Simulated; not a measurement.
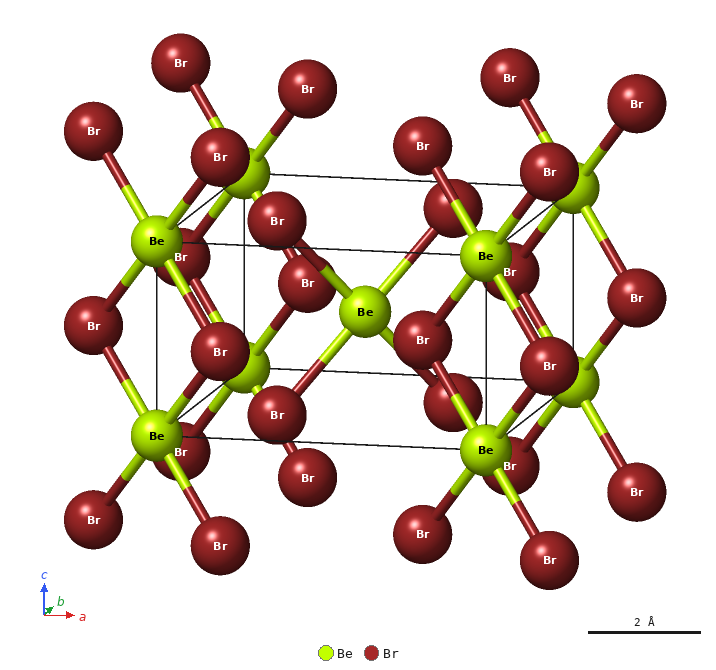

The figure gives a ball-and-stick picture of the atoms, viewed slightly off an axis. The wireframe shows the conventional unit cell. Some neighbours outside the box are added. Cell: a = 6.09 Å, b = 6.77 Å, c = 3.56 Å, α = 90.00°, β = 90.00°, γ = 90.00°.

The model is a generated cell, made by putting these elements into a known structure type (the compound may or may not exist in this form); its atoms and cell weren't optimised. It was run through an electronic-structure code as a DFT input.

### Characterise what is shown.

The material is BeBr2. The structure has Pnnm (No. 58) symmetry and a primitive orthorhombic lattice. In the cell are 2 Be, 4 Br, which makes 2 formula units. Each Be atom has four Br in a square planar arrangement at about 2.5 Å around it. The neighbours of Br are two Be in a bent arrangement at about 2.5 Å. The bonds build BeBr2 chains along [001].

The numbers come from DFT, PAW plane waves, PBE+U, using a 420 eV plane-wave basis, k-points about 0.26 Å⁻¹ apart, Fermi-Dirac smearing of 0.1 eV, U_eff = 4.72 eV on Br p, no spin polarisation.

### Does it come out as a metal, or with a gap?

An insulator at this level, with a gap of 4.66 eV on the k-mesh.

### Give the Bader charge of each element.

Be +1.69 e; Br -0.84 e.

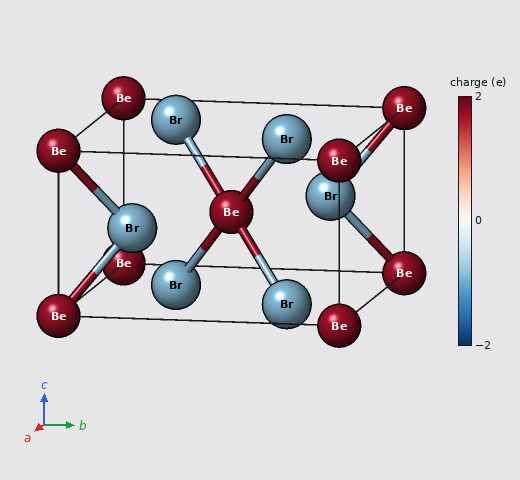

The atoms coloured by those charges. The run's cell of 6 atoms is drawn, so axes and origin can differ from the first picture.

### Is the structure relaxed at this level of theory?

No. The largest force is 1.05 eV/Å, on Br. The pressure is -5.1 GPa, so the cell would contract. The stress isn't hydrostatic: its largest component is 7.2 GPa in size.

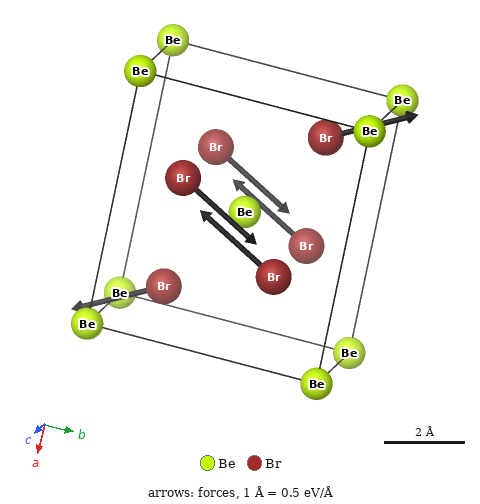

The forces as arrows. The run's cell of 6 atoms is drawn, so axes and origin can differ from the first picture.

Run time: the run behind this (6 atoms in its input) took 87 s of wall time on one thread (processor not recorded). The program was a development build.
